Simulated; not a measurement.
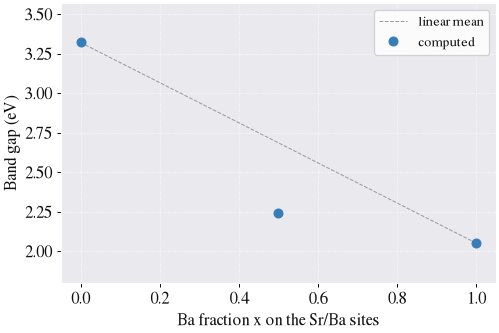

Band gap against composition for ordered alloys between SrO (x = 0) and BaO (x = 1) on the rocksalt lattice, each cell relaxed with r2SCAN. Gaps are the smallest over the k points computed, and direct or indirect in the zone of each ordered cell. PBE, built-in PAW set, no spin polarisation, no spin-orbit coupling.

Question: How large is the bowing?

Answer: With b = (linear mean − gap)/[x(1 − x)], the cells give 1.8 eV for BaSrO2 ([001] layers).

| cell | x | atoms | space group | volume (Å³/atom) | gap (eV) | kind |
| --- | --- | --- | --- | --- | --- | --- |
| SrO | 0.00 | 2 | Fm-3m | 17.17 | 3.32 | indirect |
| BaSrO2 | 0.50 | 4 | P4/mmm ([001] layers) | 19.38 | 2.24 | nearly direct |
| BaO | 1.00 | 2 | Fm-3m | 21.30 | 2.05 | direct |

The end compounds differ in kind (SrO indirect, BaO direct), so a band edge changes place along the series and b mixes that crossover with true bowing. The end compounds differ by 7.4 % in lattice parameter (cube root of the volume). Small ordered cells aren't random alloys; their gaps depend on the ordering. LDA, GGA and most meta-GGA functionals understate gaps. BaSrO2: the cell was built by a generator and needn't be a form met in nature. BaO: spin-orbit coupling is left out, which matters for Ba.

Wall time of the runs: PBE single point (2 runs, 2 atoms), 0.68 to 0.93 s each on 2 threads (processor not recorded); PBE band structure (4 atoms), 4.4 s on 2 threads of Arm Neoverse V2. The times give a sense of scale, and aren't a controlled comparison. Some hosts were shared with other jobs. The program was a development build.
